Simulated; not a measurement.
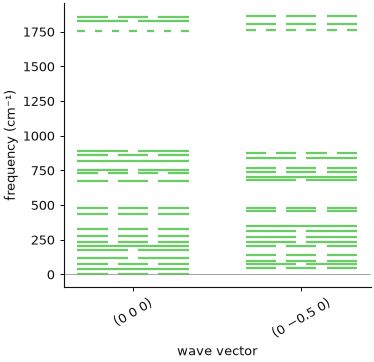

Plotted: phonon frequencies at several wave vectors (in fractions of the reciprocal vectors of the given cell) for LiAlH₄, space group P3_121 (No. 152) (cell built by us, not taken from a database). Imaginary frequencies are drawn as negative.

The given structure:
```yaml
crystal:
  lattice:
    - [5.06978, 0.00000, 0.00000]
    - [-2.53489, 4.39056, 0.00000]
    - [0.00000, 0.00000, 11.29799]
  atoms:
    - { symbol: Li, position: [0.00000, 0.45920, 0.16667] }
    - { symbol: Li, position: [0.45920, 0.00000, 0.83333] }
    - { symbol: Li, position: [0.54080, 0.54080, 0.50000] }
    - { symbol: Al, position: [0.54284, 0.54284, 0.00000] }
    - { symbol: Al, position: [0.00000, 0.45716, 0.66667] }
    - { symbol: Al, position: [0.45716, 0.00000, 0.33333] }
    - { symbol: H, position: [0.87166, 0.59117, 0.04107] }
    - { symbol: H, position: [0.89950, 0.59305, 0.55609] }
    - { symbol: H, position: [0.30645, 0.40695, 0.11057] }
    - { symbol: H, position: [0.28049, 0.40883, 0.62560] }
    - { symbol: H, position: [0.69355, 0.10050, 0.22276] }
    - { symbol: H, position: [0.12834, 0.71951, 0.29227] }
    - { symbol: H, position: [0.40695, 0.30645, 0.88943] }
    - { symbol: H, position: [0.40883, 0.28049, 0.37440] }
    - { symbol: H, position: [0.59117, 0.87166, 0.95893] }
    - { symbol: H, position: [0.59305, 0.89950, 0.44391] }
    - { symbol: H, position: [0.10050, 0.69355, 0.77724] }
    - { symbol: H, position: [0.71951, 0.12834, 0.70773] }
```

Calculation: harmonic phonon frequencies at the irreducible points of a q mesh with atoms at rest in the given cell, q in fractions of the reciprocal cell vectors, no long-range term at q = 0, imaginary frequencies are negative, the first points where there are many; plane waves with PAW datasets. Level: PBE, no spin polarisation.

```
      setting            value
  wave cutoff           420 eV
       k mesh            6×6×2
  occupations            fixed
     pressure            0 GPa
phonon method  linear response
       q mesh            2×2×1
```

### Are there unstable modes?

No frequency is imaginary, so the structure is stable to these displacements at the wave vectors computed.

### What is the highest frequency?

The highest mode among the wave vectors computed lies at 1865.1 cm⁻¹, at (0 −0.5 0) (at the zone centre itself the field of polar modes is left out).

The PBE phonon run behind this took 16 min (wall time) on one thread of Arm Neoverse V1, with a peak memory of 1.4 GiB. The command was `dft run input.yaml --threads 1 --pin off --max-ram 2560MiB --backend cpu --events-out ev --progress --plain --runs-dir out`. The host was shared with other jobs. The program was a development build.
